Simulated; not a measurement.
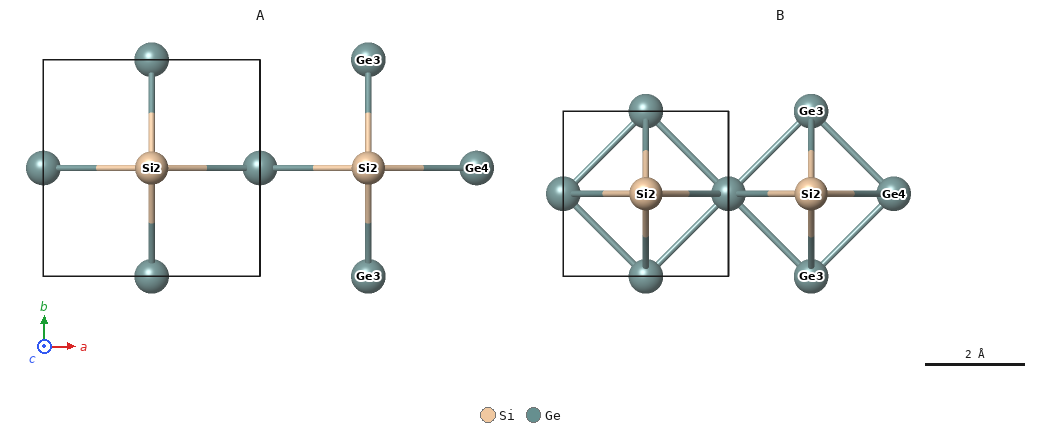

Two geometries of solid SiGe (a generated structure, set up in P4/mmm) (coarse preliminary run), drawn at one scale. One is the start of a relaxation, the other its converged end. Style: ball-and-stick. Shown: the cell of the calculation, repeated 2 × 1 × 1 with one cell outlined, along the c axis.

Level of theory: DFT PBE, scalar-relativistic, plane waves, PAW. Settings: plane-wave cutoff 420 eV; k-point mesh 6 × 6 × 4; occupations gaussian; smearing width 0.1 eV; no spin polarisation; cell and atoms relaxed; force threshold 0.04 eV/Å; at most 70 steps.

Q: Which one is relaxed?

A: Structure A is the relaxed one. The largest moves relative to the cell, 0.31 Å, are those of Si atoms. Ge stays in place. The drawn cell changes as follows: a = b 3.357 → 4.404 Å (+31.2 %), c 7.108 → 5.096 Å (−28.3 %); the volume changes by +23.4 %. Some distances before and after: Si–Si 4.658 → 2.721 Å, Ge–Ge 2.374 → 3.114 Å, Ge–Si 2.871 → 2.588 Å, Si–Si 2.449 → 2.374 Å. Near contacts open, among them: Ge–Ge (2.37 → 3.11 Å). Bond angles that change, for instance: Si–Ge–Si 108.4° → 63.4°, Ge–Si–Ge 71.6° → 116.6°, Si–Ge–Si 71.6° → 116.6°. The space group stays P4/mmm (No. 123). The energy falls by 401 meV per atom in 16 accepted moves (18 points after the start). Largest force component: 0.031 eV/Å at the start, 0.0071 eV/Å at the end. The pressure goes from 8.41 to 0.14 GPa. At 2 points the geometry stayed and the basis and grid were re-selected for the new cell (energy shift of 24.7 meV per atom at most each time). The run took 69 s on 1 thread of Intel(R) Xeon(R) Platinum 8488C (Sapphire Rapids), with other jobs on the host, peak memory 0.44 GiB.
